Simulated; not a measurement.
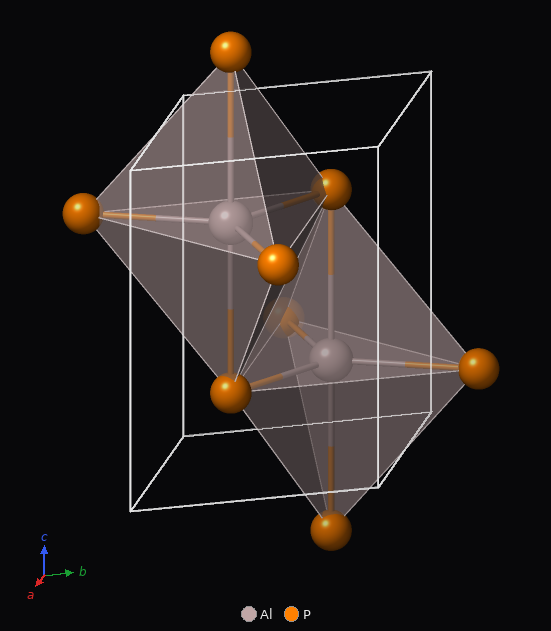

A polyhedral rendering, viewed from a general direction. The simulation cell is drawn as a box. Some atoms of the next cells are drawn as well.

Input file:
```yaml
crystal:
  lattice:
    - [4.0487832646, 0.0, 0.0]
    - [-2.0243916323, 3.5063491615, 0.0]
    - [0.0, 0.0, 5.5300300817]
  atoms:
    - { symbol: Al, position: [0.3333333333, 0.6666666667, 0.25] }
    - { symbol: Al, position: [0.6666666667, 0.3333333333, 0.75] }
    - { symbol: P, position: [0.6666666667, 0.3333333333, 0.25] }
    - { symbol: P, position: [0.3333333333, 0.6666666667, 0.75] }
kpoints:
  mp_grid: { grid: [6, 6, 4] }
  band_path:
    path:
      - [0.0, 0.0, 0.0]
      - [0.5, 0.0, 0.0]
      - [0.3333333333, 0.3333333333, 0.0]
      - [0.0, 0.0, 0.5]
      - [0.5, 0.0, 0.5]
      - [0.3333333333, 0.3333333333, 0.5]
      - [0.0666666667, 0.0666666667, 0.0]
      - [0.0, 0.0, 0.2]
    npoints: 1
hamiltonian:
  xc: hse06
scf:
  occupations: { method: fermi_dirac, width: 0.02 }
  n_extra_bands: 5
output:
  forces: true
  stress: true
  eigenvalues: true
  write_density: true
  write_potential: true
  elf: true
  volumetric_format: npy
```
Run as:
```sh
dft run input.yaml --threads 2 --pin off --max-ram 2211MiB --backend cpu --events-out ev --progress --plain --runs-dir out
```

Level of theory: DFT, HSE06, plane waves, PAW. Settings were a kinetic-energy cutoff of 420 eV, a 6×6×4 sampling of the Brillouin zone, Fermi-Dirac smearing of 0.02 eV, no spin polarisation.

### Is it conducting or gapped at this level?

A metal: bands cross the Fermi level.

### Give the pressure and its sign.

The computed pressure is -0.1 GPa, close to zero.

It goes back to a structure type filled with these elements by a generator (whether the compound takes this form wasn't checked). Earlier steps of the study may have refined or changed the cell and positions. It was run through an electronic-structure code as a DFT input.

The HSE06 single point behind this (4 atoms in its input) needed 6.3 min of wall time on 2 threads (processor not recorded). The program was a development build.
